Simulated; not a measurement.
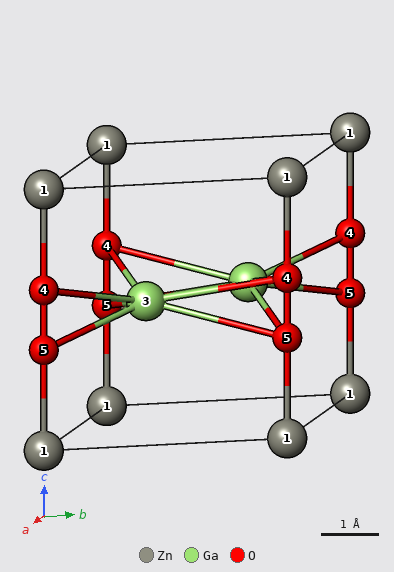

This is the input geometry for a relaxation of crystalline ZnGa$_{2}$O$_{2}$ (a generated structure, set up in P6/mmm) (coarse preliminary run). The picture is a ball-and-stick view of the cell of the calculation, seen slightly off an axis.

Level of theory: DFT PBE, scalar-relativistic, plane waves, PAW.

Input file:
```yaml
crystal:
  lattice:
    - [4.45392433, 0.0, 0.0]
    - [-2.22696217, 3.85721162, 0.0]
    - [0.0, 0.0, 4.68152913]
  atoms:
    - { symbol: Zn, position: [0.0, 0.0, 0.0] }
    - { symbol: Ga, position: [0.33333333, 0.66666667, 0.5] }
    - { symbol: Ga, position: [0.66666667, 0.33333333, 0.5] }
    - { symbol: O, position: [0.0, 0.0, 0.61458858] }
    - { symbol: O, position: [0.0, 0.0, 0.38541142] }
basis:
  ecutwfc: 420
kpoints:
  mp_grid: { grid: [6, 6, 4] }
hamiltonian:
  xc: pbe
scf:
  occupations: { method: gaussian, width: 0.1 }
  lower_state_search: "off"
output:
  forces: true
  stress: true
  eigenvalues: true
relax:
  adjacent_minimum: "off"
  f_tol: 0.04
  max_steps: 70
  cell: { stress_tol: 0.4 }
```

Run as
```bash
dft run input.yaml --threads 1 --pin off --max-ram 2560MiB --backend cpu --events-out ev --progress --plain --runs-dir out
```

**Predict the outcome.**

The largest moves relative to the cell, 0.63 Å, are those of O4 and O5. O4 goes along +c. Ga and Zn stay in place. Cell: a = b 4.454 → 4.289 Å (−3.7 %), c 4.682 → 6.224 Å (+32.9 %). Volume +23.3 %. Near-neighbour distances that change, for instance: O4–O5 1.073 → 2.686 Å, Ga2–O4 2.627 → 2.817 Å, Ga2–Ga3 2.571 → 2.476 Å, Zn1–O4 1.804 → 1.769 Å. Near contacts open: O4–O5 (1.07 → 2.69 Å). The space group stays P6/mmm (No. 191). After 11 accepted moves (13 points after the start) the energy has fallen by 1542 meV per atom. Largest force component: 25 eV/Å at the start, 0.0019 eV/Å at the end. Pressure: 32.70 GPa at the start and 0.06 GPa at the end. At 2 points the geometry stayed and the basis and grid were re-selected for the new cell (energy shift of 68.3 meV per atom at most each time). Cost: 54 s on 1 thread of Intel(R) Xeon(R) Processor @ 2.70GHz, on a shared host, peak memory 0.43 GiB.

The structure at the end:

```xyz
5
Lattice="4.2887 0.0000 0.0000 -2.1443 3.7141 0.0000 0.0000 0.0000 6.2240" Properties=species:S:1:pos:R:3 pbc="T T T"
Zn   -2.1443    3.7141    0.0000
Ga    0.0000    2.4761    3.1120
Ga    2.1443    1.2380    3.1120
O    -2.1443    3.7141    4.4550
O    -2.1443    3.7141    1.7689
```

The end point in the same view:

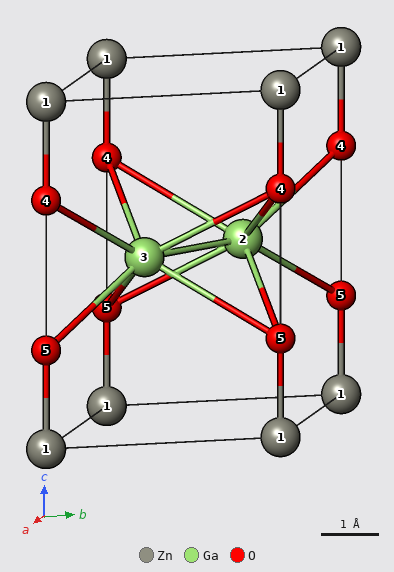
